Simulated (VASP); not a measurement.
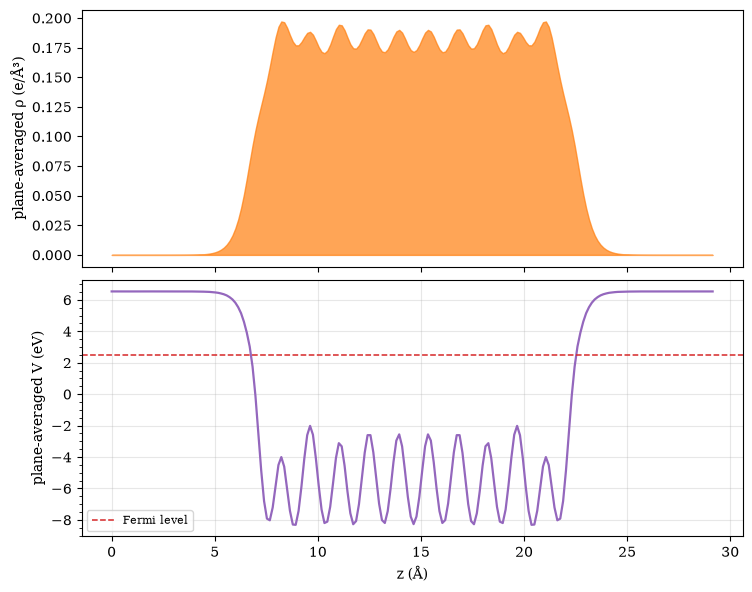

Figure 1: Al (slab). Plane average of the electrostatic potential (local pseudopotential plus Hartree) felt by an electron and of the valence pseudo-density across the slab.

Level of theory: Kohn-Sham DFT of a periodic cell, r2SCAN, VASP PAW PBE potentials, recommended (VASP).

How far above the Fermi level of the calculation is the vacuum level?

4.1 eV.

How thick is the slab, and how wide the vacuum?

The outermost nuclei are 14.2 Å apart, in 11 atomic planes; the rest of the cell's height, 15.1 Å, is vacuum.

The VASP run behind this took 44 min of wall time on 2 MPI ranks of Intel Xeon 6975P-C (Granite Rapids). Launch command: `mpirun -np 2 vasp_std > vasp.out`. The host was shared, so the time is rough.
